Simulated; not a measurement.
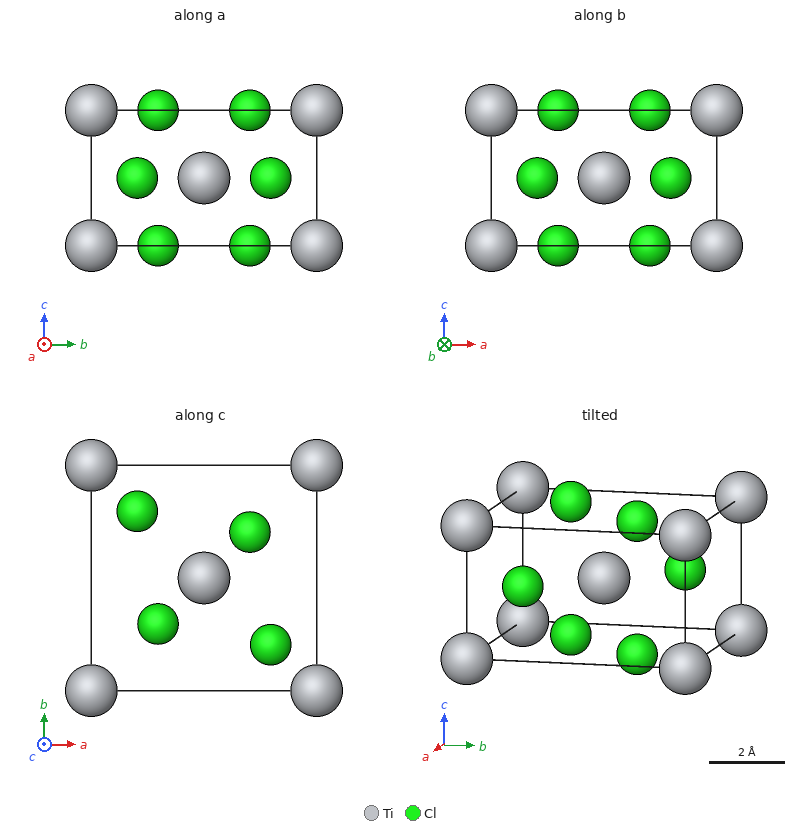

Spheres-only drawing of the structure, looking along the a axis, along the b axis, along the c axis and slightly off an axis. The edges of the conventional unit cell are marked.

Lattice parameters: a = 6.0385 Å, b = 6.0385 Å, c = 3.6255 Å, α = 90.000°, β = 90.000°, γ = 90.000°.

Express the structure as a CIF with its space group and independent sites, with free fractional coordinates to two decimals.

```cif
data_structure
_symmetry_space_group_name_H-M 'P 42/m n m'
_symmetry_Int_Tables_number 136
_cell_length_a 6.0385
_cell_length_b 6.0385
_cell_length_c 3.6255
_cell_angle_alpha 90.000
_cell_angle_beta 90.000
_cell_angle_gamma 90.000
_cell_volume 132.20
loop_
_atom_site_label
_atom_site_type_symbol
_atom_site_symmetry_multiplicity
_atom_site_Wyckoff_symbol
_atom_site_fract_x
_atom_site_fract_y
_atom_site_fract_z
_atom_site_occupancy
Ti1 Ti 2 a 0.00 0.00 0.00 1
Cl1 Cl 4 f 0.30 0.30 0.00 1
```

The starting point was a structure type filled with these elements by a generator (whether the compound takes this form wasn't checked). Earlier steps of the study may have refined or changed the cell and positions. The program was used for an electronic-structure calculation on it.

At this level of theory the cell isn't at rest (compressed, at 5 GPa), so its distances can differ from those at equilibrium, the more so the softer the solid.

Run time: the PBE+U single point behind this (6 atoms in its input) took 34 s (wall time) on one thread of Arm Neoverse V1, with a peak memory of 0.63 GiB. Launch command: `dft run input.yaml --threads 1 --pin off --max-ram 2560MiB --backend cpu --events-out ev --progress --plain --runs-dir out`. The host was shared, and the program was a development build.
